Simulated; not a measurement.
FeHO₂

The calculation's input:

```
crystal:
  lattice:
    - [3.0770911708, 0.0, 0.0]
    - [0.0, 4.478192142, 0.0]
    - [0.0, 0.0, 5.0647401208]
  atoms:
    - { symbol: Fe, position: [0.0, 0.7242088753, 0.0006904636], spin: 4.41 }
    - { symbol: Fe, position: [0.5, 0.2757911247, 0.5006904636], spin: 4.41 }
    - { symbol: H, position: [0.0, 0.8097457273, 0.4819241701] }
    - { symbol: H, position: [0.5, 0.1902542727, 0.9819241701] }
    - { symbol: O, position: [0.0, 0.5115091233, 0.649647846], spin: 0.32 }
    - { symbol: O, position: [0.5, 0.4884908767, 0.149647846], spin: 0.32 }
    - { symbol: O, position: [0.0, -0.0082397685, 0.3601375203], spin: 0.11 }
    - { symbol: O, position: [0.5, 1.0082397685, 0.8601375203], spin: 0.11 }
basis:
  ecutwfc: 420
kpoints:
  mp_grid: { grid: [10, 6, 6] }
hamiltonian:
  xc: pbe
  hubbard: { sites: [{ species: Fe, l: d, u_eff: 5.3 }] }
scf:
  occupations: { method: gaussian, width: 0.02 }
output:
  forces: true
  stress: true
  eigenvalues: true
  populations: true
  write_density: true
  write_potential: true
  elf: true
  volumetric_format: npy
magnetization:
  spin_polarized: true
relax:
  adjacent_minimum: "off"
  f_tol: 0.005
  max_steps: 80
  cell: { stress_tol: 0.05 }
```

Command:

```sh
dft run input.yaml --threads 4 --pin off --max-ram 10240MiB --backend cpu --events-out ev --progress --plain --runs-dir out
```

Below, planes, directions and counts refer to the conventional cell (a = 3.08 Å, b = 4.48 Å, c = 5.07 Å, α = 90.00°, β = 90.00°, γ = 90.00°).

The fields are those of the relaxed geometry.

Space group Pmn2₁; a generated structure, not necessarily the stable one; the SCF solution may not be the lowest one; Hubbard U of 5.3 eV on Fe d only; the program warned that another magnetic order may lie lower; spin-polarised.

Computed with DFT PBE+U, scalar-relativistic, plane waves, PAW.

In a PAW calculation such maps are meaningful between the atoms, not at the nuclei.

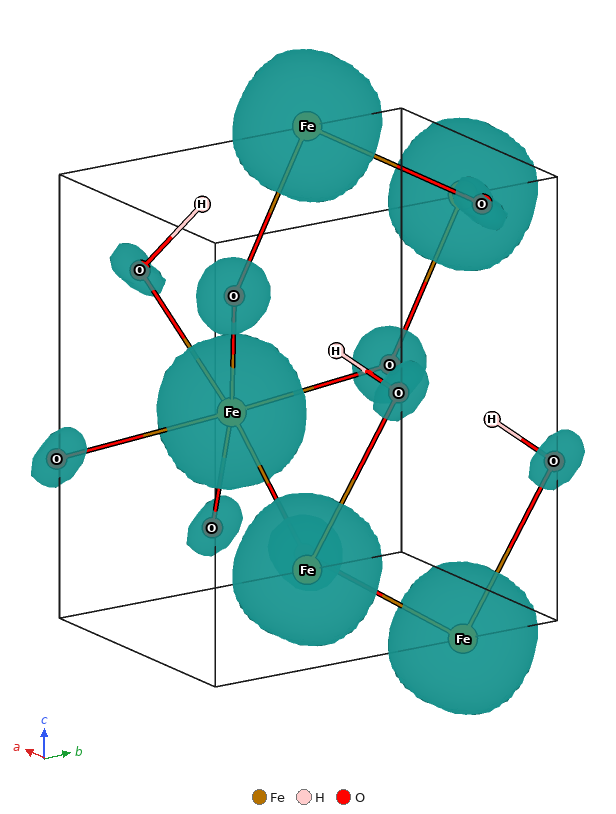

Figure 1. Isosurfaces of the magnetisation density (up minus down) at +0.3 (teal) and −0.3 e/Å³ (pink), seen at an oblique angle. Sticks mark near contacts.

### Where is the spin, and how is it ordered?

The spin density sits on Fe: +4.0 μB (×2) in one cell of 8 atoms, with smaller moments on O (up to +0.29 μB): parallel moments (a ferromagnetic arrangement) in this solution. The cell of the calculation (8 atoms) carries 10.0 μB of net spin moment. Only one sign reaches the isovalue.

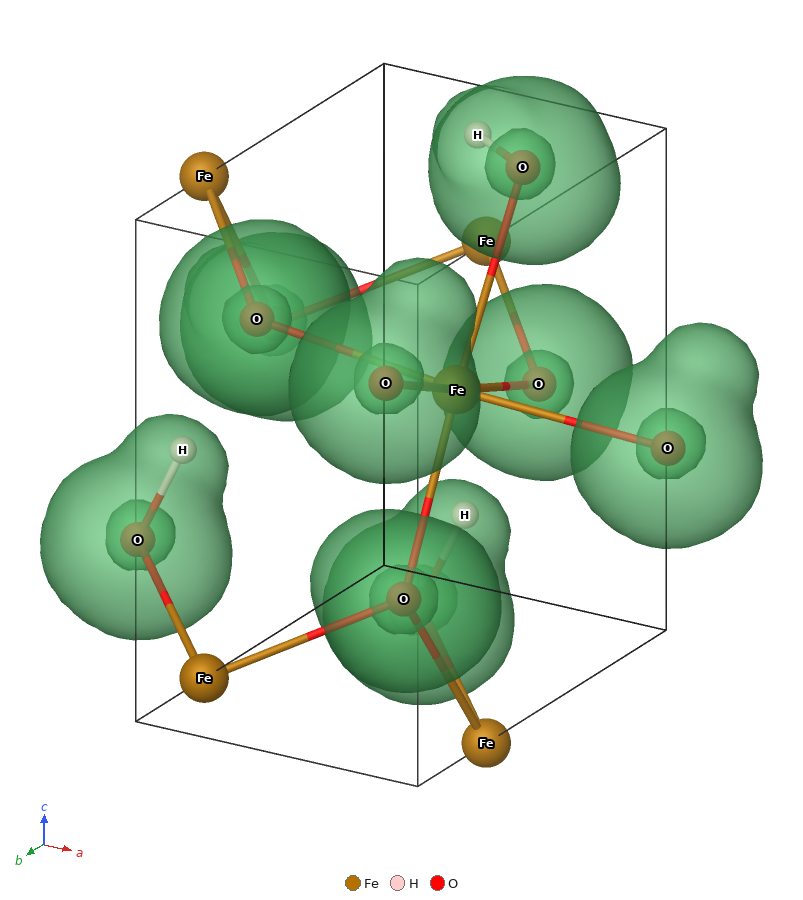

Figure 2. Isosurface of the electron localisation function at 0.65 (green), seen at an oblique angle. Only the valence region is drawn (cores and ρ < 0.01 e/Å³ removed). Sticks mark near contacts.

### Where are the electrons localised?

The surface consists of two regions wrapped around O (the valence shell of each) and two joined regions spread over several atoms (H, O), in which their bonds and any lone pairs are merged, counted in one cell of 8 atoms. Regions shared between cells count once.


O–H (1.02 Å): the ELF climbs to about 0.95 towards the hydrogen, as it does in any bond to H; an ordinary covalent bond to hydrogen. Fe–O (2.01 Å): the ELF peaks at about 0.85 in the valence shell of O, 0.6 Å from its nucleus, and is about 0.20 at the midpoint: no localised pair shows between them.

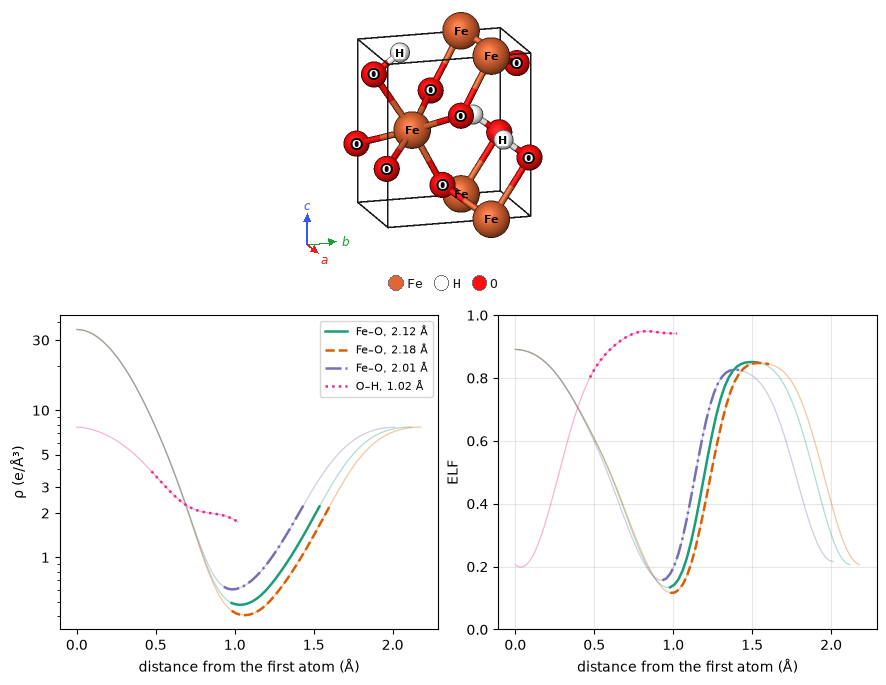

Figure 3. Valence electron density and ELF along straight lines between neighbouring atoms. Thin, pale parts lie inside the atomic spheres. The structure is drawn too.

### What can be read from the curves?

Fe–O (2.12 Å): ρ at the midpoint is about 0.48 e/Å³; the ELF peaks at about 0.85 in the valence shell of O, 0.6 Å from its nucleus, and is about 0.20 at the midpoint (no localised pair shows between them).
Fe–O (2.18 Å): ρ is about 0.41 e/Å³ halfway; the ELF peaks at about 0.85 in the valence shell of O, 0.6 Å from its nucleus, and is about 0.15 at the midpoint; no localised pair shows between them.
Fe–O (2.01 Å): the density is about 0.61 e/Å³ at the midpoint; the ELF peaks at about 0.85 in the valence shell of O, 0.6 Å from its nucleus, and is about 0.20 at the midpoint: no shared electron pair shows on this line.
O–H (1.02 Å): ρ is about 3.5 e/Å³ halfway; the ELF climbs to about 0.95 towards the hydrogen (a covalent bond by its length).

A run of the PBE+U cell relaxation behind this (8 atoms in its input) took 41 s (wall time) on 4 threads of Intel Xeon Platinum 8488C (Sapphire Rapids), with a peak memory of 0.83 GiB. The host was shared, and the program was a development build.
